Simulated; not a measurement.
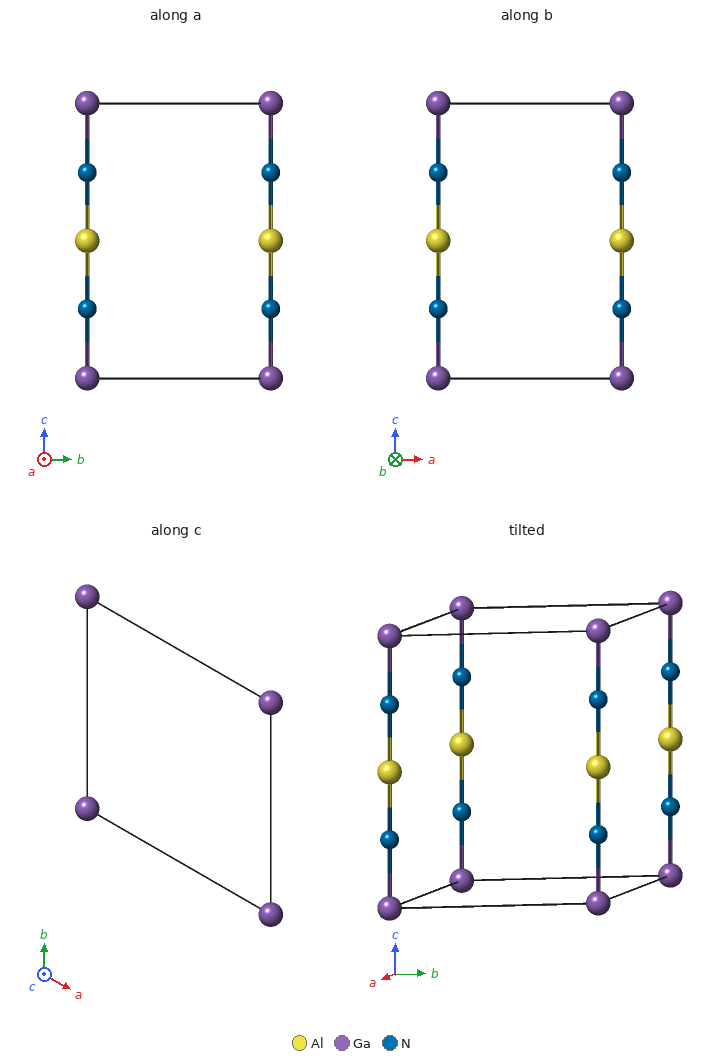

The structure above is drawn in ball-and-stick style and viewed along the a axis, along the b axis, along the c axis and slightly off an axis. The edges of the conventional unit cell are marked.

Lattice parameters: a = 5.210 Å, b = 5.210 Å, c = 6.762 Å, α = 90.00°, β = 90.00°, γ = 120.00°. Put a along x and b in the xy plane.

Question: Set out the cell and atoms as a POSCAR file, with free fractional coordinates to two decimals.

Answer:
```
Al Ga N
1.0
     5.210    0.000    0.000
    -2.605    4.512    0.000
     0.000    0.000    6.762
Al Ga N
1 1 2
Direct
  0.00 0.00 0.50
  0.00 0.00 0.00
  0.00 0.00 0.25
  0.00 0.00 0.75
```

Its origin is a random cell made by a generator, so it need not be a real form of the compound. Relaxation method: unnamed code, DFT PBE, scalar-relativistic, plane waves, PAW.

The PBE cell relaxation behind this (4 atoms in its input) took 31 s of wall time on one thread of Intel Xeon 6975P-C (Granite Rapids), with a peak memory of 0.46 GiB. The host was shared, and the program was a development build.
